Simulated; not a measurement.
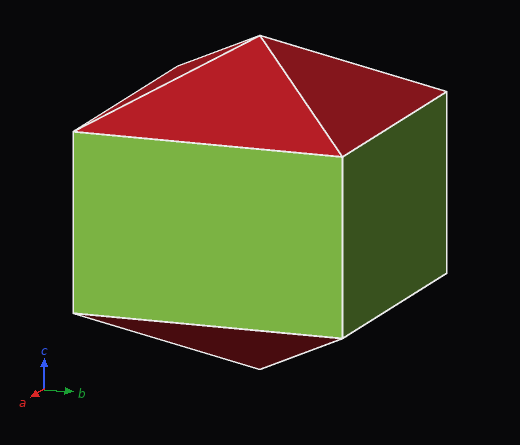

Crystal habit computed by the BFDH rule (growth rate of a face proportional to 1/d, systematic absences taken into account). This is a geometric estimate, not an energy calculation. Faces of one form share a colour. Cell of Ni: space group I4_1/amd (No. 141), a = 4.455 Å, b = 4.455 Å, c = 2.421 Å, α = 90.00°, β = 90.00°, γ = 90.00°. Source: the end point of a relaxation with DFT PBE, scalar-relativistic, plane waves, PAW; the starting structure was generated, so it need not be a known form of this composition. Forms under 0.4 % of the area are left out.

Q: Index the forms that can be seen.

A: green: {200} (d = 2.23 Å, 53 % of the area); red: {101} (d = 2.13 Å, 47 % of the area).

Timing: the PBE cell relaxation behind this (2 atoms in its input) needed 7.1 min (wall time) on one thread (processor not recorded). The program was a development build.
